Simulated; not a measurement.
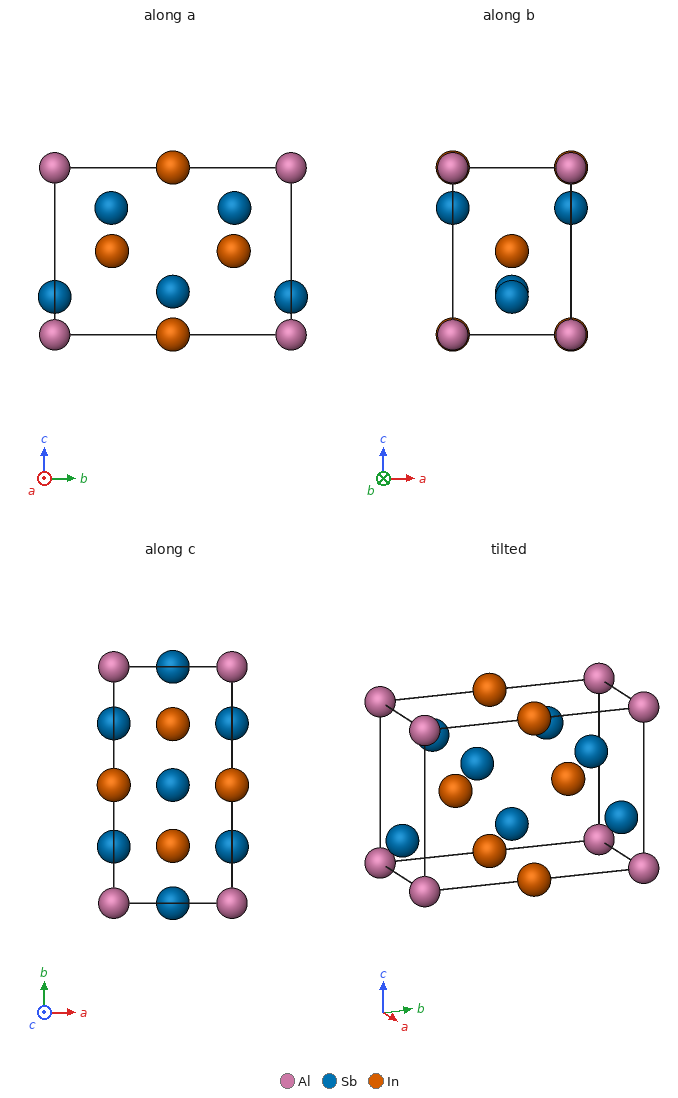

Drawn in the spheres-only manner and seen along the a axis, along the b axis, along the c axis and slightly off an axis. The conventional unit cell is outlined; an atom on or near a face, edge or corner is repeated at each equivalent position.

Lattice parameters: a = 4.567 Å, b = 9.131 Å, c = 6.452 Å, α = 90.00°, β = 90.00°, γ = 90.00°. Put a along x and b in the xy plane.

Write the structure as a POSCAR file, with free fractional coordinates to two decimals.

Answer.
```
Al Sb In
1.0
     4.567    0.000    0.000
     0.000    9.131    0.000
     0.000    0.000    6.452
Al Sb In
1 4 3
Direct
  0.00 0.00 0.00
  0.50 0.00 0.23
  0.00 0.24 0.76
  0.50 0.50 0.26
  0.00 0.76 0.76
  0.50 0.24 0.50
  0.00 0.50 0.00
  0.50 0.76 0.50
```

It goes back to a structure type filled with these elements by a generator (whether the compound takes this form wasn't checked). Earlier steps of the study may have refined or changed the cell and positions. The program was used for an electronic-structure calculation on it.
